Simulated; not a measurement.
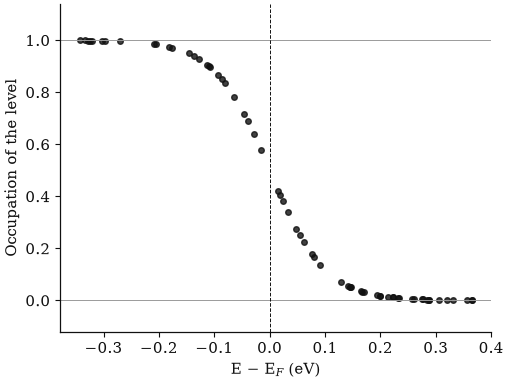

Occupations of the one-electron levels of the k mesh against their energy, from a run on N, space group Fm-3m, 1 atom in the cell, with the program.

Q: Name the smearing function and its width.

A: Fermi-Dirac smearing with a width of 0.05 eV. The occupations stay between 0 and 1 and have long exponential tails; the slope at the Fermi level is 1/(4 × width).

Time and hardware: the run behind this took 7.8 s on one thread of Arm Neoverse V1, with a peak memory of 0.28 GiB. The host was shared with other jobs. The program was a development build.
